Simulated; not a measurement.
# Band-structure calculation, with input and output: MgF2

The run: band-structure calculation of MgF2 (6 atoms in the cell). Method and program: DFT, LDA, all-electron LAPW, scalar-relativistic, no spin polarisation.

It belongs to a series of runs on one base structure; here: volume scaled by 0.62, LAPW.

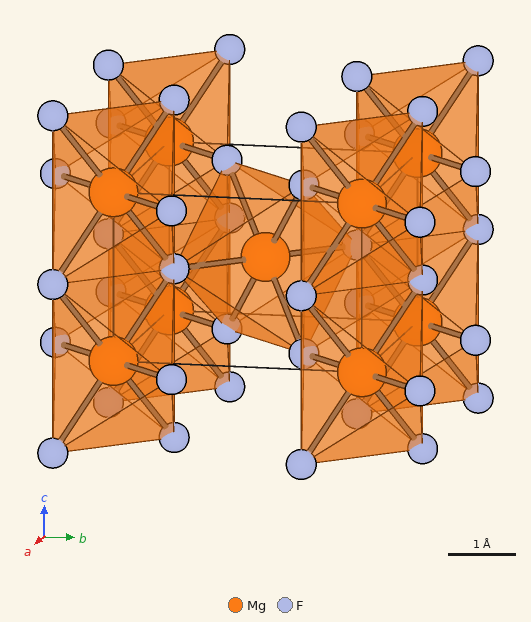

Figure 1. The input geometry (polyhedral view of the cell of the calculation, seen slightly off an axis; polyhedra are completed across the faces of the cell). An atom can appear more than once, as a periodic image.

Input file:
```yaml
crystal:
  lattice:
    - [3.8547912184, 0.0, 0.0]
    - [0.0, 3.8547912184, 0.0]
    - [0.0, 0.0, 2.6088001243]
  atoms:
    - { symbol: Mg, position: [0.0, 0.0, 0.0] }
    - { symbol: Mg, position: [0.5, 0.5, 0.5] }
    - { symbol: F, position: [0.3005144129, 0.3005144129, 0.0] }
    - { symbol: F, position: [0.6994855871, 0.6994855871, 0.0] }
    - { symbol: F, position: [0.8005144129, 0.1994855871, 0.5] }
    - { symbol: F, position: [0.1994855871, 0.8005144129, 0.5] }
kpoints:
  mp_grid: { grid: [7, 7, 10] }
  band_path:
    path:
      - [0.0, 0.0, 0.0]
      - [0.0, 0.5, 0.0]
      - [0.5, 0.5, 0.0]
      - [0.0, 0.0, 0.0]
      - [0.0, 0.0, 0.5]
      - [0.0, 0.5, 0.5]
      - [0.5, 0.5, 0.5]
      - [0.0, 0.0, 0.5]
      - [0.0, 0.5, 0.0]
    npoints: 8
scf:
  occupations: { method: fermi_dirac, width: 0.1 }
hamiltonian:
  xc: lda
  pseudopotentials: { kind: all_electron, lapw: { basis_error: 0.001 } }
output:
  forces: true
  stress: true
  eigenvalues: true
  populations: true
  dos: { projected: true, de: 0.2, e_range: [-14, 8] }
```

Launch command:
```bash
dft run input.yaml --threads 2 --pin off --max-ram 5120MiB --backend cpu --events-out ev --progress --plain --runs-dir out
```

What the program printed:
```
Mg: projections on atomic orbitals take those of the free atom 1s2 2s2 2p6 3s2, of charge +0.00 (hamiltonian.pseudopotentials.projection_atoms)
F: projections on atomic orbitals take those of the free atom 1s2 2s2 2p5, of charge +0.00 (hamiltonian.pseudopotentials.projection_atoms)
LAPW: plane waves up to 12.059 Å⁻¹, error target 1.0e-3 eV per atom; small_component_spin mean_spin; F in spheres of 0.802 Å, 9 of its electrons in bands, Dirac shells []; Mg in spheres of 0.836 Å, 10 of its electrons in bands, Dirac shells [] (how accurate: hamiltonian.pseudopotentials.lapw.basis_error, Limitations)
Engine: dft, aarch64-unknown-linux-gnu
Pseudopotentials: kind: all_electron
Pseudopotential: Mg, LAPW, valence charge 10, lapw/all_electron/scalar/gaussian/Mg, Koelling and Harmon's equation, gaussian nucleus
Pseudopotential: F, LAPW, valence charge 9, lapw/all_electron/scalar/gaussian/F, Koelling and Harmon's equation, gaussian nucleus
Functional definition: SPW92
  exchange = slater_x
  correlation = pw_c
Crystal: 6 atoms, lattice volume = 38.765 Å³
Basis set: ecut = 554.0626424482707 eV, 1147 PW (Γ), exchange–correlation at level 2
Bands: 34, of which v1, the nominal top of the filled ones, is band 28 counted from 1 (27 counted from 0)
Symmetry: 16 space group operations
Space group: P42/mnm (ITA 136), of the structure as read, at distance tolerance 3.4e-5 Å
k-points: 60 of 490
Non-local potential: Mg, projectors of the file, none
Non-local potential: F, projectors of the file, none
Initial density: superposition of atomic densities (chi_scale 0.1, normalization cell, long waves kept (reshape's long-wave potential 0.00 eV rms))
Initial wavefunctions: plane waves of lowest kinetic energy (no species holds an atomic orbital)
Functional: x = slater, c = lda
iter 1 solved again at ethr=7.89e-3 eV; its pass at ethr=1.00e-1 eV (dr2=4.42e0 eV) is discarded
SCF iter   1: F=—  HF=-21681.966216 eV  |F-HF|=—  |Δ(HF+E_count)|=         —  Δρ=1.28e-1  dr2=4.42e0  ethr=7.89e-3  ⟨swp⟩=2.0  Hψ=13620  notcnv=0
preconditioner: auto → none  [insulator: Δε(μ)=12.968 eV  Ē_g=33.501 eV  σ=0.100 eV  W_gap=1.00  n_scr=10 (ndim 8)  ℏωp=39.6 eV  f_vac=0.000  D(μ)=0.00/eV (n_scr^D=0)  ε∞_Penn≈2.4]
iter 2 solved again at ethr=8.59e-5 eV; its pass at ethr=7.89e-3 eV (dr2=4.81e-2 eV) is discarded
SCF iter   2: F=—  HF=-21678.590589 eV  |F-HF|=—  |Δ(HF+E_count)|=    3.38e0  Δρ=1.74e-2  dr2=4.82e-2  ethr=8.59e-5  ⟨swp⟩=2.0  Hψ=11035  notcnv=0
SCF iter   3: F=—  HF=-21678.440020 eV  |F-HF|=—  |Δ(HF+E_count)|=         —  Δρ=1.43e-2  dr2=5.53e-2  ethr=8.59e-5  ⟨swp⟩=3.0  Hψ=6827  notcnv=0
the basis was enlarged: its passes take 4.0 MiB over the memory plan, 2 of 2 planned eigensolver slots
SCF iter   4: F=—  HF=-21678.425960 eV  |F-HF|=—  |Δ(HF+E_count)|=   1.41e-2  Δρ=2.16e-3  dr2=1.20e-3  ethr=8.59e-5  ⟨swp⟩=2.0  Hψ=5821  notcnv=0
SCF iter   5: F=—  HF=-21678.425551 eV  |F-HF|=—  |Δ(HF+E_count)|=   4.09e-4  Δρ=2.44e-4  dr2=9.90e-6  ethr=2.15e-6  ⟨swp⟩=2.0  Hψ=5820  notcnv=0
SCF iter   6: F=—  HF=-21678.425556 eV  |F-HF|=—  |Δ(HF+E_count)|=   4.89e-6  Δρ=3.62e-5  dr2=3.18e-7  ethr=1.77e-8  ⟨swp⟩=2.0  Hψ=5820  notcnv=0
SCF iter   7: F=-21678.425556 eV  HF=-21678.425556 eV  |F-HF|=9.82e-11  |Δ(HF+E_count)|=   5.66e-8  Δρ=1.54e-6  dr2=4.54e-10  ethr=5.68e-10  ⟨swp⟩=2.0  Hψ=5820  notcnv=0
SCF 1 converged in 7 iterations: F = -21678.425556 eV  dr2 = 4.54e-10
```

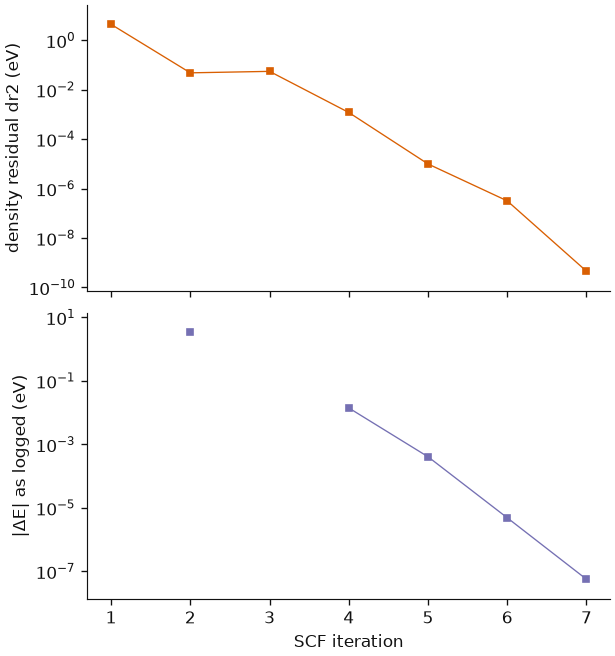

Figure 2. Convergence of the self-consistent field: density residual dr2 and size of the energy change against the SCF iteration. The residual falls almost steadily, with no more than small rises.

```
the search or the solves at the SCF's close seem to have found levels that the self-consistency loop had missed (the run counts 1). By its estimate they hold under 1e-12 electrons; where the run keeps them, the occupations were computed again with them
NSCF: frozen V_eff on 65 k-points
SCF converged after 7 iterations
Free energy (F): -21678.425556 eV
Harris-Foulkes:  -21678.425556 eV  (|F-HF|=9.82e-11)
Internal energy: -21678.425556 eV  (E = F + TS)
E sigma→0 (E₀):  -21678.425556 eV
Fermi energy:    14.304627 eV
--- Per-component energies (eV) ---
  E_band       = -5631.166209
  E_kinetic    = 21763.163203
  E_xc         = -1951.439395
  E_electrostatic = -41490.149363  (all electrons and nuclei)
  E_smearing   = -0.000000  (= −TS)
  E_closure    = 0.000000  (closes the sum)
  E_atoms      = -21651.222390  (free atoms, spherical and without spin; not in F)
  Σ components = -21678.425556   (vs F -21678.425556, Δ=0.00e0)
  Basis errors (estimates in eV, not in F): energy 4.5e-4 per atom: plane waves 4.1e-4 (2.5e-4 summed), levels above the bands 3.0e-66, relativity 1.6e-8, radial functions 3.9e-5, core shells 1.9e-8; eigenvalues (radial functions only) 5.3e-5; not estimated: angular momenta, meshes, grids; target (lapw.basis_error) 1.0e-3; muffin-tin radii F 0.802 Å, Mg 0.836 Å
--- Forces (eV/Å), atoms counted from 1 ---
  atom   1  Mg     0.00000000    -0.00000000     0.00000000
  atom   2  Mg     0.00000000     0.00000000     0.00000000
  atom   3  F      0.00369209     0.00369209     0.00000000
  atom   4  F     -0.00369209    -0.00369209     0.00000000
  atom   5  F      0.00369209    -0.00369209     0.00000000
  atom   6  F     -0.00369209     0.00369209     0.00000000
  max |Σ_I F_I| component: 0.00e0 eV/Å
--- Stress (GPa, compression-positive) ---
      153.292881       0.000000       0.000000
        0.000000     153.292881       0.000000
        0.000000       0.000000     153.377460
  P = ⅓ Tr σ = 153.3211 GPa (1533.211 kbar)
--- Band table (eV; the first three rows and the last of 60) ---
  k-point 0: bands = ["-637.9747", "-637.9747", "-637.9747", "-637.9747", "-59.7914", "-59.7705", "-27.4826", "-27.4826", "-27.2514", "-27.2514", "-27.2303", "-27.1843", "-14.5490", "-11.8243", "-11.7518", "-11.7518", "2.1675", "2.9972", "5.1914", "5.1914", "5.4254", "5.4256", "6.4721", "6.4721", "7.8561", "8.4075", "8.4075", "8.6718", "19.7617", "23.8316", "24.2746", "24.2746", "27.3837", "29.2942"]
  k-point 1: bands = ["-637.9747", "-637.9747", "-637.9747", "-637.9747", "-59.7884", "-59.7685", "-27.4726", "-27.4726", "-27.2646", "-27.2492", "-27.2492", "-27.2226", "-14.4271", "-11.8166", "-11.7516", "-11.7516", "2.2828", "3.1291", "5.1936", "5.1936", "5.2307", "5.3985", "6.3790", "6.3790", "7.5390", "8.3218", "8.3218", "8.5419", "20.1165", "24.1990", "24.5722", "24.5722", "27.3357", "29.4939"]
  k-point 2: bands = ["-637.9747", "-637.9747", "-637.9747", "-637.9747", "-59.7803", "-59.7634", "-27.4464", "-27.4464", "-27.3533", "-27.3215", "-27.2436", "-27.2436", "-14.0852", "-11.8198", "-11.7514", "-11.7514", "2.6085", "3.5161", "4.7756", "5.1474", "5.1474", "5.2979", "6.2227", "6.2227", "6.7454", "8.0786", "8.0786", "8.1550", "21.0384", "25.0328", "25.3296", "25.3296", "27.2081", "29.9351"]
  k-point 59: bands = ["-637.9747", "-637.9747", "-637.9747", "-637.9747", "-59.7544", "-59.7544", "-27.5822", "-27.5733", "-27.3816", "-27.3718", "-27.2331", "-27.2325", "-12.2497", "-12.2142", "-11.9994", "-11.9597", "2.4292", "2.5671", "2.7740", "2.8825", "6.2387", "6.4049", "6.7994", "6.9009", "7.3032", "7.3518", "7.9567", "7.9609", "24.4227", "24.5580", "27.4529", "27.6499", "27.8372", "28.1715"]
--- Löwdin populations: 6 sites ---
  site symbol       q [e]
     0     Mg     10.3579
     1     Mg     10.3579
     2      F      9.7637
     3      F      9.7637
     4      F      9.7637
     5      F      9.7637
  spilling = 0.003823 (of n_electrons = 60.000000)
```

File dos.tsv:
```
# E-E_F[eV]	g_bin_mean(E)[states/eV]	N(E)
# format = dft-dos/2
# fermi_ev = 14.304627
# fermi_mp_grid = 7 7 10
# fermi_mp_shift = 0 0 0
# g_bin_mean(E): the states in a bin one row spacing wide, centred on E, divided by that spacing. States that the method places at a single energy (under output.dos.method: tetrahedron, those of a tetrahedron whose four corners have one energy) are counted whole in the row whose bin holds that energy (on the edge of two bins, in the lower row). The sum of g_bin_mean over a run of rows, times the row spacing, is the number of states from half a spacing under the first of them to half a spacing over the last (a plain sum, not the trapezoid rule).
-14.000000	0.000000e0	3.200000e1
-13.800000	0.000000e0	3.200000e1
-13.600000	0.000000e0	3.200000e1
-13.400000	0.000000e0	3.200000e1
-13.200000	0.000000e0	3.200000e1
-13.000000	0.000000e0	3.200000e1
-12.800000	0.000000e0	3.200000e1
-12.600000	0.000000e0	3.200000e1
-12.400000	0.000000e0	3.200000e1
-12.200000	6.283331e-4	3.200000e1
-12.000000	1.369643e-1	3.200632e1
-11.800000	6.767008e-1	3.207141e1
-11.600000	1.452199e0	3.229170e1
-11.400000	2.439410e0	3.266258e1
-11.200000	4.360665e0	3.332748e1
-11.000000	4.968977e0	3.436580e1
-10.800000	4.636943e0	3.524901e1
-10.600000	4.618770e0	3.620238e1
-10.400000	3.544124e0	3.705420e1
-10.200000	2.836713e0	3.767266e1
-10.000000	2.289828e0	3.816932e1
-9.800000	2.173657e0	3.861472e1
-9.600000	2.094281e0	3.904313e1
-9.400000	2.255120e0	3.946985e1
-9.200000	2.408890e0	3.993325e1
-9.000000	3.245387e0	4.047463e1
-8.800000	4.209561e0	4.125325e1
-8.600000	4.132806e0	4.208507e1
-8.400000	4.102329e0	4.290725e1
-8.200000	4.533968e0	4.377765e1
-8.000000	5.978687e0	4.470190e1
-7.800000	7.596438e0	4.624386e1
-7.600000	6.895085e0	4.766870e1
-7.400000	5.747367e0	4.881102e1
-7.200000	3.909632e0	4.996589e1
-7.000000	5.583553e0	5.068294e1
-6.800000	5.442435e0	5.191209e1
-6.600000	7.277323e0	5.313748e1
-6.400000	6.148686e0	5.463248e1
-6.200000	2.859515e0	5.548510e1
-6.000000	1.121517e0	5.585828e1
-5.800000	3.143155e-1	5.597698e1
-5.600000	7.522299e-3	5.600000e1
-5.400000	0.000000e0	5.600000e1
-5.200000	0.000000e0	5.600000e1
-5.000000	0.000000e0	5.600000e1
-4.800000	0.000000e0	5.600000e1
-4.600000	0.000000e0	5.600000e1
-4.400000	0.000000e0	5.600000e1
-4.200000	0.000000e0	5.600000e1
-4.000000	0.000000e0	5.600000e1
-3.800000	0.000000e0	5.600000e1
-3.600000	0.000000e0	5.600000e1
-3.400000	0.000000e0	5.600000e1
-3.200000	0.000000e0	5.600000e1
-3.000000	0.000000e0	5.600000e1
-2.800000	0.000000e0	5.600000e1
-2.600000	0.000000e0	5.600000e1
-2.400000	0.000000e0	5.600000e1
-2.200000	0.000000e0	5.600000e1
-2.000000	0.000000e0	5.600000e1
-1.800000	0.000000e0	5.600000e1
-1.600000	0.000000e0	5.600000e1
-1.400000	0.000000e0	5.600000e1
-1.200000	0.000000e0	5.600000e1
-1.000000	0.000000e0	5.600000e1
-0.800000	0.000000e0	5.600000e1
-0.600000	0.000000e0	5.600000e1
-0.400000	0.000000e0	5.600000e1
-0.200000	0.000000e0	5.600000e1
0.000000	0.000000e0	5.600000e1
0.200000	0.000000e0	5.600000e1
0.400000	0.000000e0	5.600000e1
0.600000	0.000000e0	5.600000e1
0.800000	0.000000e0	5.600000e1
1.000000	0.000000e0	5.600000e1
1.200000	0.000000e0	5.600000e1
1.400000	0.000000e0	5.600000e1
1.600000	0.000000e0	5.600000e1
1.800000	0.000000e0	5.600000e1
2.000000	0.000000e0	5.600000e1
2.200000	0.000000e0	5.600000e1
2.400000	0.000000e0	5.600000e1
2.600000	0.000000e0	5.600000e1
2.800000	0.000000e0	5.600000e1
3.000000	0.000000e0	5.600000e1
3.200000	0.000000e0	5.600000e1
3.400000	0.000000e0	5.600000e1
3.600000	0.000000e0	5.600000e1
3.800000	0.000000e0	5.600000e1
4.000000	0.000000e0	5.600000e1
4.200000	0.000000e0	5.600000e1
4.400000	0.000000e0	5.600000e1
4.600000	0.000000e0	5.600000e1
4.800000	0.000000e0	5.600000e1
5.000000	0.000000e0	5.600000e1
5.200000	0.000000e0	5.600000e1
5.400000	6.044291e-5	5.600000e1
5.600000	1.092433e-2	5.600045e1
5.800000	5.457499e-2	5.600618e1
6.000000	1.008102e-1	5.602245e1
6.200000	1.183011e-1	5.604474e1
6.400000	1.414933e-1	5.607030e1
6.600000	1.752075e-1	5.610187e1
6.800000	2.072411e-1	5.614034e1
7.000000	2.306727e-1	5.618415e1
7.200000	2.603382e-1	5.623311e1
7.400000	2.911465e-1	5.628827e1
7.600000	3.224392e-1	5.634960e1
7.800000	3.877539e-1	5.641806e1
8.000000	4.958189e-1	5.650891e1
```

File populations.tsv:
```
# site	symbol	l	j	q
# orbitals = lowdin
# n_electrons = 60.000000
# spilling = 0.003823
# projection_atom_Mg: 1s2 2s2 2p6 3s2
# projection_atom_F: 1s2 2s2 2p5
0	Mg	0_1S	-	1.999780
0	Mg	0_2S	-	1.979760
0	Mg	0_3S	-	0.380787
0	Mg	1_2P	-	5.997583
1	Mg	0_1S	-	1.999780
1	Mg	0_2S	-	1.979760
1	Mg	0_3S	-	0.380787
1	Mg	1_2P	-	5.997583
2	F	0_1S	-	1.998929
2	F	0_2S	-	1.882453
2	F	1_2P	-	5.882316
3	F	0_1S	-	1.998929
3	F	0_2S	-	1.882453
3	F	1_2P	-	5.882316
4	F	0_1S	-	1.998929
4	F	0_2S	-	1.882453
4	F	1_2P	-	5.882316
5	F	0_1S	-	1.998929
5	F	0_2S	-	1.882453
5	F	1_2P	-	5.882316
```

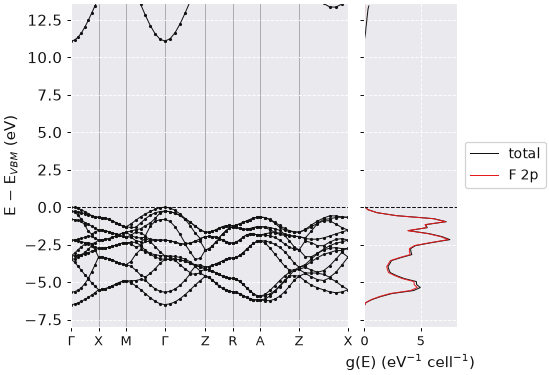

Figure 3. Band structure along Γ–X–M–Γ–Z–R–A–Z–X and density of states (projected on atomic shells), with energies from the valence-band top. There is a gap of 11.09 eV on this path, direct, at Γ.

Key numbers:

| quantity | value |
| --- | --- |
| outcome | converged |
| space group (tolerance 0.01 Å) | P4₂/mnm (136) |
| electrons in bands (core shells apart) | 56 |
| free energy | −21678.4256 eV |
| Fermi energy | 14.305 eV |
| gap on the k-point mesh | 11.09 eV |
| pressure | 153.32 GPa |
| largest force (length of the vector) | 0.005 eV/Å |
| hardware | 2 threads of Arm Neoverse V1, 24 GiB of memory available, shared host |
| wall time | 48 s (CPU time 95 s) |
| peak memory | 0.66 GiB |

Remarks:

The cell is under a pressure of 153 GPa at this level, so it is not at its equilibrium volume.
